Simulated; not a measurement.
**B$_{16}$HN$_{16}$O$_{2}$: nudged elastic band (part 3 of 3)**

B$_{16}$HN$_{16}$O$_{2}$ (slab, 35 atoms in the cell); DFT PBE-D3(BJ), scalar-relativistic, plane waves, PAW, spin-polarised; cutoff 420 eV, 1×1×1 k-mesh, Gaussian smearing of 0.05 eV, collinear spins. It belongs to a series of runs on one base structure; here: band between the two ends.

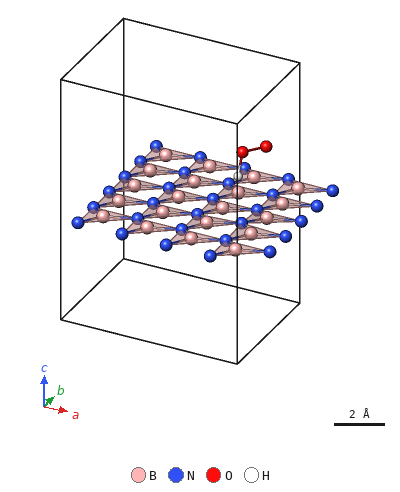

**Figure 1.** The structure as given in the input (polyhedral view of the cell of the calculation, with the vacuum cut short, seen slightly off an axis; polyhedra are completed across the faces of the cell).

### Output, continued
```
spin=Collinear: Resta preconditioning applied to the charge; magnetization (m = ρ↑ − ρ↓) channel mixes plain (no charge-response kernel on spin).
NEB point 20 about image 2
preconditioner: auto → Resta (q_TF=auto, 1.953 Å⁻¹)  ε∞=1.9  [insulator: Δε(μ)=1.432 eV  Ē_g=14.054 eV  σ=0.050 eV  W_gap=1.00  n_scr=120 (ndim 8)  ℏωp=13.5 eV  f_vac=0.653  D(μ)=0.00/eV (n_scr^D=0)  ε∞_Penn≈1.9  vacuum switching on, ρ_ref=1.4e-2 e/Å³]
spin=Collinear: Resta preconditioning applied to the charge; magnetization (m = ρ↑ − ρ↓) channel mixes plain (no charge-response kernel on spin).
NEB point between images 0 and 1
preconditioner: auto → Resta (q_TF=auto, 1.953 Å⁻¹)  ε∞=1.9  [insulator: Δε(μ)=1.371 eV  Ē_g=14.317 eV  σ=0.050 eV  W_gap=1.00  n_scr=120 (ndim 8)  ℏωp=13.6 eV  f_vac=0.654  D(μ)=0.00/eV (n_scr^D=0)  ε∞_Penn≈1.9  vacuum switching on, ρ_ref=1.5e-2 e/Å³]
spin=Collinear: Resta preconditioning applied to the charge; magnetization (m = ρ↑ − ρ↓) channel mixes plain (no charge-response kernel on spin).
NEB point between images 1 and 2
preconditioner: auto → Resta (q_TF=auto, 1.953 Å⁻¹)  ε∞=1.9  [insulator: Δε(μ)=1.195 eV  Ē_g=14.081 eV  σ=0.050 eV  W_gap=1.00  n_scr=120 (ndim 8)  ℏωp=13.5 eV  f_vac=0.655  D(μ)=0.00/eV (n_scr^D=0)  ε∞_Penn≈1.9  vacuum switching on, ρ_ref=1.4e-2 e/Å³]
spin=Collinear: Resta preconditioning applied to the charge; magnetization (m = ρ↑ − ρ↓) channel mixes plain (no charge-response kernel on spin).
NEB point between images 2 and 3
preconditioner: auto → Resta (q_TF=auto, 1.953 Å⁻¹)  ε∞=1.9  [insulator: Δε(μ)=1.189 eV  Ē_g=1
[...]
  atom  35  H     -0.00156713    -0.00911916     0.00046421
  max |Σ_I F_I| component: 9.96e-5 eV/Å
--- Band table (eV) ---
  k-point 0 ↑: bands = ["-26.8135", "-20.5379", "-19.4484", "-19.4039", "-19.3959", "-19.3704", "-19.3654", "-19.3557", "-18.3492", "-17.6385", "-17.6154", "-17.5859", "-17.5833", "-17.5783", "-17.5718", "-17.4677", "-17.4655", "-17.4598", "-11.7801", "-11.7701", "-11.7663", "-10.7145", "-10.4959", "-10.4923", "-10.4865", "-10.4809", "-10.4774", "-10.4750", "-8.7942", "-8.7826", "-8.7754", "-8.7736", "-8.7545", "-8.7500", "-8.5518", "-8.5452", "-8.1030", "-8.0105", "-8.0064", "-8.0023", "-7.9912", "-7.9889", "-7.9832", "-7.0370", "-7.0356", "-7.0347", "-6.6510", "-6.5838", "-6.5702", "-6.5409", "-6.5331", "-6.5227", "-5.8757", "-5.8734", "-5.8670", "-5.8551", "-5.8502", "-5.8428", "-4.2559", "-4.2540", "-4.1344", "-4.0497", "-4.0188", "-4.0148", "-4.0091", "-3.9899", "-3.8111", "-3.8056", "-3.7988", "-3.5388", "-3.3563", "1.7573", "1.8534", "1.8817", "1.8999", "2.6822", "2.7663", "2.8112", "2.8133", "2.8324", "2.8442", "2.9470", "3.1694", "3.6827", "3.7317", "3.7878", "3.8118", "3.8191", "3.8222", "4.2272", "4.6118", "4.6309", "4.6829", "4.7109", "4.7128", "5.2694", "5.5395", "5.5761", "5.6707", "5.7961", "5.8169", "5.8665", "6.4587", "6.5037", "6.5418", "6.5797"]
  k-point 0 ↓: bands = ["-26.2410", "-20.5378", "-19.4472", "-19.4038", "-19.3959", "-19.3703", "-19.3653", "-19.3557", "-17.6511", "-17.6156", "-17.5924", "-17.5833", "-17.5784", "-17.5723", "-17.4976", "-17.4675", "-17.4644", "-17.4560", "-11.7790", "-11.7700", "-11.7663", "-10.5327", "-10.4958", "-10.4911", "-10.4864", "-10.4807", "-10.4774", "-10.3081", "-8.7900", "-8.7826", "-8.7752", "-8.7736", "-8.7541", "-8.7499", "-8.2099", "-8.0867", "-8.0107", "-8.0064", "-7.9998", "-7.9911", "-7.9889", "-7.9830", "-7.1861", "-7.0370", "-7.0356", "-7.0347", "-6.6466", "-6.5741", "-6.5676", "-6.5405", "-6.5290", "-6.5223", "-5.8757", "-5.8734", "-5.8670", "-5.8551", "-5.8502", "-5.8428", "-4.2559", "-4.2540", "-4.1213", "-4.0468", "-4.0174", "-4.0130", "-4.0075", "-3.9890", "-3.8085", "-3.8027", "-3.7982", "-2.9581", "-1.5331", "1.7744", "1.8567", "1.8837", "1.9021", "2.6922", "2.7755", "2.8129", "2.8171", "2.8341", "2.8447", "3.0365", "3.2341", "3.7194", "3.7540", "3.7937", "3.8231", "3.8434", "3.8509", "4.3074", "4.6339", "4.6508", "4.7073", "4.7190", "4.7481", "5.4584", "5.5505", "5.5925", "5.6915", "5.8139", "5.8175", "5.8718", "6.4859", "6.5173", "6.5489", "6.5963"]
this run last wrote the band of iteration 21 to [file]; this run last wrote the band within `neb.f_tol` of iteration 16 to [file]
--- NEB band (5 images, 21 band iterations, 791 SCF iterations) ---
  forward barrier  = 0.070211 eV
  backward barrier = 0.070211 eV
  lagrangian_above_aufbau_ev (what the smearing adds, to first order; not taken off the barriers): saddle image -0.000000 eV, end points -0.000000 and -0.000000 eV
  climbing image's point = of a kind that is not told: the force calls were inconclusive, a negative curvature could not be distinguished from the path's own, the only one lies far off the path, or fixed occupations may fill a level only in part (lowest curvatures found: -0.12 and 0.13 eV/Å²)
  energies are F+E_penalty+E_count in eV, relative to image 0
  image     s (Å)  Δ vs image 0  max|band force component| (eV/Å)     M (μB)  M_abs (μB)
      0    0.0000      0.000000                                 —    +1.0000      1.0610
      1    1.0877      0.031304                          2.387e-2    +1.0000      1.0598
  *   2    2.1753      0.070211                          1.704e-2    +1.0000      1.0595
      3    3.2219      0.028227                          3.216e-2    +1.0000      1.0604
      4    4.2686     -0.000000                                 —    +1.0000      1.0610
  climbing-image geometry (image 2):
  cell:  # Å, volume = 1047.5609 Å³
    - [10.04, 0.0, 0.0]
    - [-5.02, 8.694895, 0.0]
    - [0.0, 0.0, 12.0]
  atoms:
    - { symbol: B, position: [-0.009192046320649579, -0.003699653838204985, 0.07601709396810433] }
    - { symbol: N, position: [0.15739998053081533, 0.07971574276924558, 0.07566226221772625] }
    - { symbol: B, position: [-0.009028423595134644, 0.24618252929218942, 0.07635779921891259] }
    - { symbol: N, position: [0.15738526594957075, 0.3297318828501549, 0.07546847148421498] }
    - { symbol: B, position: [-0.00865301932996046, 0.4969883383405171, 0.0727684287469321] }
    - { symbol: N, position: [0.15755178869809683, 0.5797977039752419, 0.07285075600953486] }
    - { symbol: B, position: [-0.009023653609071092, 0.7466394847532308, 0.07509981033273803] }
    - { symbol: N, position: [0.15742655284659934, 0.8297425573954789, 0.07419383932660947] }
    - { symbol: B, position: [0.24066132322333442, -0.0037069503693637094, 0.07510437176086304] }
    - { symbol: N, position: [0.4073905752626813, 0.07970732420629924, 0.07505003930049996] }
    - { symbol: B, position: [0.24073451819186298, 0.24628216990723964, 0.07548054871417986] }
    - { symbol: N, position: [0.40738493461183073, 0.3297084646639864, 0.0750548200381509] }
    - { symbol: B, position: [0.24090296114144272, 0.4964462961950066, 0.07432382720297487] }
    - { symbol: N, position: [0.4074391133948239, 0.5797299725103644, 0.07467908438267322] }
    - { symbol: B, position: [0.24080944096865842, 0.7466202444355711, 0.07402298788427415] }
    - { symbol: N, position: [0.4074223881452774, 0.8297363153367008, 0.07468706678179003] }
    - { symbol: B, position: [0.4905811158486359, -0.003716404398870394, 0.07501761116957648] }
    - { symbol: N, position: [0.6573920368302485, 0.07969405543085144, 0.07529681183781385] }
    - { symbol: B, position: [0.4904512859016277, 0.24622086699833645, 0.07507599218460498] }
    - { symbol: N, position: [0.6573830188244805, 0.3296968082083837, 0.07493591924614988] }
    - { symbol: B, position: [0.4907176403159965, 0.4963792152608424, 0.07484090731642797] }
    - { symbol: N, position: [0.6574104671199197, 0.579721689080862, 0.07455962873414824] }
    - { symbol: B, position: [0.490764970551654, 0.7464257857968669, 0.07487144959710912] }
    - { symbol: N, position: [0.6574616539568312, 0.8297385642154657, 0.07536440496849385] }
    - { symbol: B, position: [0.7407447488741653, -0.003708953939864268, 0.07575172596451489] }
    - { symbol: N, position: [0.907440430661926, 0.07976412052906928, 0.07632622177006354] }
    - { symbol: B, position: [0.7402384091190012, 0.24601188452378114, 0.07518332770724387] }
    - { symbol: N, position: [0.9073967648158205, 0.3299305765515034, 0.07700565614878255] }
    - { symbol: B, position: [0.7405418503939358, 0.4964614013521379, 0.07400517125807074] }
    - { symbol: N, position: [0.907352359049395, 0.5795374404651735, 0.07363423918611288] }
    - { symbol: B, position: [0.7408532932526057, 0.7464475490781918, 0.07530024706858489] }
    - { symbol: N, position: [0.9074602985733049, 0.8296871846826825, 0.07566734287601082] }
    - { symbol: O, position: [0.9938984035046062, 0.6193622200811202, 0.34305397974601304] }
    - { symbol: O, position: [0.9054581105295683, 0.4666910776115067, 0.3384969699609044] }
    - { symbol: H, position: [0.8974570517660985, 0.44054982604830256, 0.25795677588919536] }
```

### The last band as extended XYZ (Å, eV, eV/Å)
```
35
Lattice="10.0400 0.0000 0.0000 -5.0200 8.6949 0.0000 0.0000 0.0000 12.0000" Properties=species:S:1:pos:R:3:forces:R:3 image=0 energy=-9827.09971
B    -0.0731   -0.0303    0.9067   -0.0004  -0.0005  -0.0002
N     1.1798    0.6960    0.9049    0.0007   0.0004   0.0003
B    -1.3226    2.1418    0.9313   -0.0034  -0.0007   0.0063
N    -0.0752    2.8697    0.9128    0.0011  -0.0001  -0.0031
B    -2.5851    4.3296    0.9509   -0.0074  -0.0002   0.0014
N    -1.3295    5.0443    0.9043    0.0028  -0.0011  -0.0012
B    -3.8399    6.4930    0.9055    0.0002  -0.0041   0.0016
N    -2.5853    7.2172    0.9043    0.0012   0.0011  -0.0011
B     2.4346   -0.0298    0.9042   -0.0003  -0.0010   0.0008
N     3.6895    0.6960    0.9023   -0.0009  -0.0003   0.0014
B     1.1811    2.1444    0.9055   -0.0002  -0.0001  -0.0018
N     2.4346    2.8697    0.9023   -0.0002   0.0000   0.0013
B    -0.0757    4.3212    0.9085   -0.0006  -0.0015   0.0010
N     1.1796    5.0436    0.9025    0.0003   0.0000   0.0001
B    -1.3307    6.4929    0.9032   -0.0020   0.0012   0.0002
N    -0.0754    7.2173    0.9009    0.0005   0.0005   0.0008
B     4.9423   -0.0304    0.9033    0.0006   0.0001  -0.0011
N     6.1992    0.6959    0.9112   -0.0021  -0.0002   0.0045
B     3.6879    2.1444    0.9031    0.0010   0.0013  -0.0025
N     4.9443    2.8697    0.9089   -0.0030  -0.0034   0.0047
B     2.4346    4.3193    0.9031    0.0008  -0.0002   0.0001
N     3.6897    5.0436    0.9030   -0.0017  -0.0002  -0.0007
B     1.1791    6.4926    0.9030   -0.0001  -0.0006  -0.0006
N     2.4347    7.2175    0.9047   -0.0006   0.0004  -0.0004
B     7.4547   -0.0305    0.9103    0.0003  -0.0004   0.0010
N     8.7100    0.6959    0.9150    0.0006   0.0009  -0.0025
B     6.1916    2.1416    0.9279    0.0047   0.0043  -0.0036
N     7.4543    2.8684    1.0020    0.0004   0.0002  -0.0042
B     4.9449    4.3212    0.9084    0.0046   0.0011   0.0016
N     6.1989    5.0442    0.9075   -0.0029   0.0023  -0.0089
B     3.6902    6.4926    0.9044    0.0011  -0.0008   0.0004
N     4.9447    7.2173    0.9037   -0.0008   0.0015  -0.0005
O     7.4649    4.2773    3.9505    0.0002  -0.0048  -0.0048
O     7.4303    2.9423    3.9610   -0.0038   0.0116   0.0173
H     7.4248    2.7022    2.9887    0.0096  -0.0066  -0.0078
35
Lattice="10.0400 0.0000 0.0000 -5.0200 8.6949 0.0000 0.0000 0.0000 12.0000" Properties=species:S:1:pos:R:3:forces:R:3 image=2 energy=-9827.02950
B    -0.0737   -0.0322    0.9122    0.0000  -0.0007  -0.0004
N     1.1801    0.6931    0.9079    0.0001   0.0010   0.0018
B    -1.3265    2.1405    0.9163    0.0002   0.0006   0.0002
N    -0.0751    2.8670    0.9056    0.0009  -0.0001   0.0000
B    -2.5818    4.3213    0.8732    0.0017  -0.0022   0.0014
N    -1.3288    5.0413    0.8742    0.0005   0.0005  -0.0026
B    -3.8387    6.4920    0.9012    0.0003   0.0008  -0.0010
N    -2.5847    7.2145    0.8903    0.0003   0.0003  -0.0012
B     2.4348   -0.0322    0.9013   -0.0007  -0.0007  -0.0001
N     3.6901    0.6930    0.9006    0.0001   0.0011   0.0009
B     1.1806    2.1414    0.9058   -0.0004   0.0001  -0.0008
N     2.4350    2.8668    0.9007    0.0005  -0.0002   0.0014
B    -0.0735    4.3165    0.8919   -0.0017   0.0008   0.0002
N     1.1804    5.0407    0.8961    0.0011  -0.0010   0.0000
B    -1.3303    6.4918    0.8883    0.0001  -0.0012   0.0004
N    -0.0748    7.2145    0.8962    0.0005   0.0009  -0.0004
B     4.9441   -0.0323    0.9002   -0.0003  -0.0007  -0.0001
N     6.2002    0.6929    0.9036    0.0005   0.0005   0.0003
B     3.6881    2.1409    0.9009   -0.0010  -0.0004  -0.0007
N     4.9450    2.8667    0.8992    0.0006   0.0009  -0.0010
B     2.4350    4.3160    0.8981   -0.0007   0.0010  -0.0005
N     3.6902    5.0406    0.8947    0.0011  -0.0005  -0.0007
B     1.1802    6.4901    0.8985   -0.0006  -0.0003   0.0001
N     2.4356    7.2145    0.9044   -0.0003  -0.0002   0.0011
B     7.4557   -0.0322    0.9090    0.0009  -0.0006  -0.0003
N     8.7103    0.6935    0.9159   -0.0005   0.0005   0.0009
B     6.1970    2.1390    0.9022    0.0008  -0.0006   0.0007
N     7.4540    2.8687    0.9241   -0.0008  -0.0002  -0.0002
B     4.9428    4.3167    0.8881   -0.0011  -0.0002   0.0000
N     6.2005    5.0390    0.8836   -0.0006   0.0008   0.0017
B     3.6910    6.4903    0.9036   -0.0006   0.0011  -0.0002
N     4.9459    7.2140    0.9080   -0.0003  -0.0007  -0.0001
O     6.8695    5.3853    4.1166   -0.0003  -0.0082   0.0058
O     6.7480    4.0578    4.0620    0.0016   0.0168  -0.0070
H     6.7989    3.8305    3.0955   -0.0016  -0.0091   0.0005
35
Lattice="10.0400 0.0000 0.0000 -5.0200 8.6949 0.0000 0.0000 0.0000 12.0000" Properties=species:S:1:pos:R:3:forces:R:3 image=4 energy=-9827.09971
B    -0.0749   -0.0282    0.9055    0.0002  -0.0041   0.0016
N     1.1797    0.6960    0.9043    0.0012   0.0011  -0.0011
B    -1.3281    2.1434    0.9067   -0.0004  -0.0005  -0.0002
N    -0.0752    2.8697    0.9049    0.0007   0.0004   0.0003
B    -2.5776    4.3155    0.9313   -0.0034  -0.0007   0.0063
N    -1.3302    5.0435    0.9128    0.0011  -0.0001  -0.0031
B    -3.8401    6.5033    0.9509   -0.0074  -0.0002   0.0014
N    -2.5845    7.2180    0.9043    0.0028  -0.0011  -0.0012
B     2.4343   -0.0283    0.9032   -0.0020   0.0012   0.0002
N     3.6896    0.6961    0.9009    0.0005   0.0005   0.0008
B     1.1796    2.1440    0.9042   -0.0003  -0.0010   0.0008
N     2.4345    2.8697    0.9023   -0.0009  -0.0003   0.0014
B    -0.0739    4.3182    0.9055   -0.0002  -0.0001  -0.0018
N     1.1796    5.0434    0.9023   -0.0002   0.0000   0.0013
B    -1.3307    6.4949    0.9085   -0.0006  -0.0015   0.0010
N    -0.0754    7.2173    0.9025    0.0003   0.0000   0.0001
B     4.9441   -0.0286    0.9030   -0.0001  -0.0006  -0.0006
N     6.1997    0.6963    0.9047   -0.0006   0.0004  -0.0004
B     3.6873    2.1433    0.9033    0.0006   0.0001  -0.0011
N     4.9442    2.8696    0.9112   -0.0021  -0.0002   0.0045
B     2.4329    4.3181    0.9031    0.0010   0.0013  -0.0025
N     3.6893    5.0435    0.9089   -0.0030  -0.0034   0.0047
B     1.1796    6.4930    0.9031    0.0008  -0.0002   0.0001
N     2.4347    7.2173    0.9030   -0.0017  -0.0002  -0.0007
B     7.4552   -0.0286    0.9044    0.0011  -0.0008   0.0004
N     8.7097    0.6961    0.9037   -0.0008   0.0015  -0.0005
B     6.1997    2.1432    0.9103    0.0003  -0.0004   0.0010
N     7.4550    2.8697    0.9150    0.0006   0.0009  -0.0025
B     4.9366    4.3153    0.9279    0.0047   0.0043  -0.0036
N     6.1993    5.0421    1.0020    0.0004   0.0002  -0.0042
B     3.6899    6.4949    0.9084    0.0046   0.0011   0.0016
N     4.9439    7.2179    0.9075   -0.0029   0.0023  -0.0089
O     6.2099    6.4510    3.9505    0.0002  -0.0048  -0.0048
O     6.1753    5.1161    3.9610   -0.0038   0.0116   0.0173
H     6.1698    4.8759    2.9887    0.0096  -0.0066  -0.0078
```

### Summary

| quantity | value |
| --- | --- |
| outcome | converged |
| highest image above the start | 0.070 eV |
| highest image above the end | 0.070 eV |
| electrons treated | 141 |
| wall time | 12 min (CPU time 19 min) |
| peak memory | 2.3 GiB |

### Remarks

The k-point mesh may be coarse for a cell of this size, so the results may not be converged.

Hardware used: 2 threads of Intel Xeon Platinum 8559C (Emerald Rapids). The host was shared with other jobs. The program was a development build.
